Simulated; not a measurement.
**Run report: La2O3, field-gradient calculation (part 2 of 2)**

Continued. System: La2O3 (5 atoms in the cell). Method: DFT, PBE, plane-wave PAW, default files, with spin-orbit coupling; cutoff 420 eV, 14×14×8 k-mesh, Fermi–Dirac smearing of 0.05 eV. It belongs to a series of runs on one base structure; here: spin-orbit coupling at the relaxed positions.

Geometry of the input (Å; fractional positions):
```
3.9300  0.0000  0.0000
-1.9650  3.4035  0.0000
0.0000  0.0000  6.1200
La 0.3333  0.6667  0.2564
La 0.6667  0.3333  0.7436
O  0.3090  0.3090  0.0000
O  0.6910  0.0000  0.0000
O  -0.0000  0.6910  0.0000
```

### File populations.tsv
```
# site	symbol	l	j	q
# orbitals = lowdin
# n_electrons = 40.000000
# spilling = 0.003309
# projection_atom_La: [Kr 4d10] 4f0 5s2 5p6 5d1 6s2
0	La	0_5S	0.5	1.900030
0	La	0_6S	0.5	0.485147
0	La	1_5P	0.5	1.934711
0	La	1_5P	1.5	3.818163
0	La	2_5D	1.5	0.803699
0	La	2_5D	2.5	1.227087
0	La	3_4F	2.5	0.197002
0	La	3_4F	3.5	0.254976
1	La	0_5S	0.5	1.900030
1	La	0_6S	0.5	0.485147
1	La	1_5P	0.5	1.934711
1	La	1_5P	1.5	3.818163
1	La	2_5D	1.5	0.803699
1	La	2_5D	2.5	1.227087
1	La	3_4F	2.5	0.197002
1	La	3_4F	3.5	0.254976
2	O	0_2S	0.5	1.705589
2	O	1_2P	0.5	1.503386
2	O	1_2P	1.5	2.999700
3	O	0_2S	0.5	1.705589
3	O	1_2P	0.5	1.503386
3	O	1_2P	1.5	2.999700
4	O	0_2S	0.5	1.705589
4	O	1_2P	0.5	1.503386
4	O	1_2P	1.5	2.999700
```

### File rho_z.tsv
```
# z_ang	rho[e/angstrom^3]	m_x[e/angstrom^3]	m_y[e/angstrom^3]	m_z[e/angstrom^3]	m_norm[e/angstrom^3]
# format = dft-planar-average/11
# lattice	3.930000071	0.000000000	0.000000000
# lattice	-1.965000035	3.403479898	0.000000000
# lattice	0.000000000	0.000000000	6.120000000
# sites	5
# site	57	0.000000000	2.268986599	1.569409588
# site	57	1.965000035	1.134493299	4.550590412
# site	8	0.607112225	1.051549220	0.000000000
# site	8	2.715775620	0.000000000	0.000000000
# site	8	-1.357887810	2.351930678	0.000000000
0.000000	1.539896e0	0.000000e0	0.000000e0	0.000000e0	0.000000e0
0.136000	1.449199e0	0.000000e0	0.000000e0	0.000000e0	0.000000e0
0.272000	1.206170e0	0.000000e0	0.000000e0	0.000000e0	0.000000e0
0.408000	8.990180e-1	0.000000e0	0.000000e0	0.000000e0	0.000000e0
0.544000	6.397552e-1	0.000000e0	0.000000e0	0.000000e0	0.000000e0
0.680000	4.853916e-1	0.000000e0	0.000000e0	0.000000e0	0.000000e0
0.816000	4.191811e-1	0.000000e0	0.000000e0	0.000000e0	0.000000e0
0.952000	4.047353e-1	0.000000e0	0.000000e0	0.000000e0	0.000000e0
1.088000	4.136977e-1	0.000000e0	0.000000e0	0.000000e0	0.000000e0
1.224000	4.289123e-1	0.000000e0	0.000000e0	0.000000e0	0.000000e0
1.360000	4.448884e-1	0.000000e0	0.000000e0	0.000000e0	0.000000e0
1.496000	4.570844e-1	0.000000e0	0.000000e0	0.000000e0	0.000000e0
1.632000	4.594323e-1	0.000000e0	0.000000e0	0.000000e0	0.000000e0
1.768000	4.480623e-1	0.000000e0	0.000000e0	0.000000e0	0.000000e0
1.904000	4.230006e-1	0.000000e0	0.000000e0	0.000000e0	0.000000e0
2.040000	3.845894e-1	0.000000e0	0.000000e0	0.000000e0	0.000000e0
2.176000	3.322643e-1	0.000000e0	0.000000e0	0.000000e0	0.000000e0
2.312000	2.697013e-1	0.000000e0	0.000000e0	0.000000e0	0.000000e0
2.448000	2.066755e-1	0.000000e0	0.000000e0	0.000000e0	0.000000e0
2.584000	1.541518e-1	0.000000e0	0.000000e0	0.000000e0	0.000000e0
2.720000	1.173272e-1	0.000000e0	0.000000e0	0.000000e0	0.000000e0
2.856000	9.556243e-2	0.000000e0	0.000000e0	0.000000e0	0.000000e0
2.992000	8.574795e-2	0.000000e0	0.000000e0	0.000000e0	0.000000e0
3.128000	8.574795e-2	0.000000e0	0.000000e0	0.000000e0	0.000000e0
3.264000	9.556243e-2	0.000000e0	0.000000e0	0.000000e0	0.000000e0
3.400000	1.173272e-1	0.000000e0	0.000000e0	0.000000e0	0.000000e0
3.536000	1.541518e-1	0.000000e0	0.000000e0	0.000000e0	0.000000e0
3.672000	2.066755e-1	0.000000e0	0.000000e0	0.000000e0	0.000000e0
3.808000	2.697013e-1	0.000000e0	0.000000e0	0.000000e0	0.000000e0
3.944000	3.322643e-1	0.000000e0	0.000000e0	0.000000e0	0.000000e0
4.080000	3.845894e-1	0.000000e0	0.000000e0	0.000000e0	0.000000e0
4.216000	4.230006e-1	0.000000e0	0.000000e0	0.000000e0	0.000000e0
4.352000	4.480623e-1	0.000000e0	0.000000e0	0.000000e0	0.000000e0
4.488000	4.594323e-1	0.000000e0	0.000000e0	0.000000e0	0.000000e0
4.624000	4.570844e-1	0.000000e0	0.000000e0	0.000000e0	0.000000e0
4.760000	4.448884e-1	0.000000e0	0.000000e0	0.000000e0	0.000000e0
4.896000	4.289123e-1	0.000000e0	0.000000e0	0.000000e0	0.000000e0
5.032000	4.136977e-1	0.000000e0	0.000000e0	0.000000e0	0.000000e0
5.168000	4.047353e-1	0.000000e0	0.000000e0	0.000000e0	0.000000e0
5.304000	4.191811e-1	0.000000e0	0.000000e0	0.000000e0	0.000000e0
5.440000	4.853916e-1	0.000000e0	0.000000e0	0.000000e0	0.000000e0
5.576000	6.397552e-1	0.000000e0	0.000000e0	0.000000e0	0.000000e0
5.712000	8.990180e-1	0.000000e0	0.000000e0	0.000000e0	0.000000e0
5.848000	1.206170e0	0.000000e0	0.000000e0	0.000000e0	0.000000e0
5.984000	1.449199e0	0.000000e0	0.000000e0	0.000000e0	0.000000e0
```

### File v_z.tsv
```
# z_ang	v_es[eV]	v_tot[eV]	b_x[eV]	b_y[eV]	b_z[eV]
# format = dft-planar-average/11
# xc	pbe
# density_cutoff_ev	1680
# datasets	La=:simpson_from_first_knot:soft	O=:simpson_from_first_knot:soft
# lattice	3.930000071	0.000000000	0.000000000
# lattice	-1.965000035	3.403479898	0.000000000
# lattice	0.000000000	0.000000000	6.120000000
# sites	5
# site	57	0.000000000	2.268986599	1.569409588
# site	57	1.965000035	1.134493299	4.550590412
# site	8	0.607112225	1.051549220	0.000000000
# site	8	2.715775620	0.000000000	0.000000000
# site	8	-1.357887810	2.351930678	0.000000000
0.000000	1.341659e0	-1.370835e1	0.000000e0	0.000000e0	0.000000e0
0.136000	2.011755e0	-1.284736e1	0.000000e0	0.000000e0	0.000000e0
0.272000	3.801081e0	-1.050879e1	0.000000e0	0.000000e0	0.000000e0
0.408000	6.064165e0	-7.422529e0	0.000000e0	0.000000e0	0.000000e0
0.544000	8.313425e0	-4.205065e0	0.000000e0	0.000000e0	0.000000e0
0.680000	9.452683e0	-2.153561e0	0.000000e0	0.000000e0	0.000000e0
0.816000	8.222036e0	-2.745579e0	0.000000e0	0.000000e0	0.000000e0
0.952000	6.075579e0	-4.551733e0	0.000000e0	0.000000e0	0.000000e0
1.088000	4.140467e0	-6.323093e0	0.000000e0	0.000000e0	0.000000e0
1.224000	2.706761e0	-7.693514e0	0.000000e0	0.000000e0	0.000000e0
1.360000	1.904294e0	-8.519938e0	0.000000e0	0.000000e0	0.000000e0
1.496000	1.515851e0	-8.974157e0	0.000000e0	0.000000e0	0.000000e0
1.632000	1.296751e0	-9.207924e0	0.000000e0	0.000000e0	0.000000e0
1.768000	1.213479e0	-9.220304e0	0.000000e0	0.000000e0	0.000000e0
1.904000	1.534458e0	-8.736801e0	0.000000e0	0.000000e0	0.000000e0
2.040000	2.486881e0	-7.497515e0	0.000000e0	0.000000e0	0.000000e0
2.176000	4.098331e0	-5.466542e0	0.000000e0	0.000000e0	0.000000e0
2.312000	6.100227e0	-2.946648e0	0.000000e0	0.000000e0	0.000000e0
2.448000	8.060545e0	-4.452886e-1	0.000000e0	0.000000e0	0.000000e0
2.584000	9.585586e0	1.588592e0	0.000000e0	0.000000e0	0.000000e0
2.720000	1.059615e1	3.039738e0	0.000000e0	0.000000e0	0.000000e0
2.856000	1.120964e1	3.968805e0	0.000000e0	0.000000e0	0.000000e0
2.992000	1.149919e1	4.419854e0	0.000000e0	0.000000e0	0.000000e0
3.128000	1.149919e1	4.419854e0	0.000000e0	0.000000e0	0.000000e0
3.264000	1.120964e1	3.968805e0	0.000000e0	0.000000e0	0.000000e0
3.400000	1.059615e1	3.039738e0	0.000000e0	0.000000e0	0.000000e0
3.536000	9.585586e0	1.588592e0	0.000000e0	0.000000e0	0.000000e0
3.672000	8.060545e0	-4.452886e-1	0.000000e0	0.000000e0	0.000000e0
3.808000	6.100227e0	-2.946648e0	0.000000e0	0.000000e0	0.000000e0
3.944000	4.098331e0	-5.466542e0	0.000000e0	0.000000e0	0.000000e0
4.080000	2.486881e0	-7.497515e0	0.000000e0	0.000000e0	0.000000e0
4.216000	1.534458e0	-8.736801e0	0.000000e0	0.000000e0	0.000000e0
4.352000	1.213479e0	-9.220304e0	0.000000e0	0.000000e0	0.000000e0
4.488000	1.296751e0	-9.207924e0	0.000000e0	0.000000e0	0.000000e0
4.624000	1.515851e0	-8.974157e0	0.000000e0	0.000000e0	0.000000e0
4.760000	1.904294e0	-8.519938e0	0.000000e0	0.000000e0	0.000000e0
4.896000	2.706761e0	-7.693514e0	0.000000e0	0.000000e0	0.000000e0
5.032000	4.140467e0	-6.323093e0	0.000000e0	0.000000e0	0.000000e0
5.168000	6.075579e0	-4.551733e0	0.000000e0	0.000000e0	0.000000e0
5.304000	8.222036e0	-2.745579e0	0.000000e0	0.000000e0	0.000000e0
5.440000	9.452683e0	-2.153561e0	0.000000e0	0.000000e0	0.000000e0
5.576000	8.313425e0	-4.205065e0	0.000000e0	0.000000e0	0.000000e0
5.712000	6.064165e0	-7.422529e0	0.000000e0	0.000000e0	0.000000e0
5.848000	3.801081e0	-1.050879e1	0.000000e0	0.000000e0	0.000000e0
5.984000	2.011755e0	-1.284736e1	0.000000e0	0.000000e0	0.000000e0
```

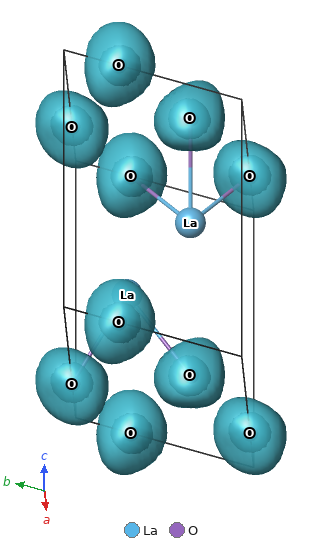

Isosurface of the electron localisation function at 0.75 (cyan), seen at an oblique angle. Core shells and regions of very low density are left out. Sticks mark near contacts. The outline is the cell set on symmetry axes. Along the contacts the grid gives the following. La–O (2.08 Å): the ELF peaks at about 0.80 in the valence shell of O, 0.5 Å from its nucleus, and drops to about 0.40 between the two atoms. The fields are those of the smooth PAW valence density.

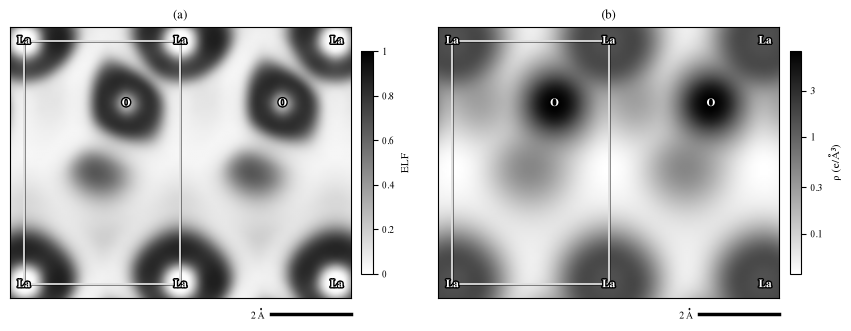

(a) ELF; (b) valence electron density on the (010) plane of the conventional cell. Atoms in the plane: La and O. La–O (2.08 Å): the density is about 0.94 e/Å³ at the midpoint; the ELF peaks at about 0.80 in the valence shell of O, 0.5 Å from its nucleus, and drops to about 0.40 between the two atoms. Away from the nuclei the density in this plane falls to 0.04 e/Å³ at its lowest. The strong features right at La lie inside the PAW spheres (semicore, d or f shells) and say nothing about bonding.

### Results in brief

- outcome: converged
- space group (tolerance 0.01 Å): P321 (150)
- electrons treated: 40
- free energy: −14210.2463 eV
- Fermi energy: 12.266 eV
- net moment of the cell: 0.00 μB
- integrated absolute moment: 0.00 μB
- pressure: 32.07 GPa
- field gradient V_zz (10²¹ V/m²): La −10.29, La −10.29, O −0.82, O −0.82, O −0.82
- largest force (length of the vector): 0.015 eV/Å
- wall time: 3.5 min
- peak memory: 1.4 GiB

### Remarks

The source structure is a doubtful database entry.

Hardware used: one thread of Intel Xeon 6975P-C (Granite Rapids). The host was shared with other jobs. The program was a development build.
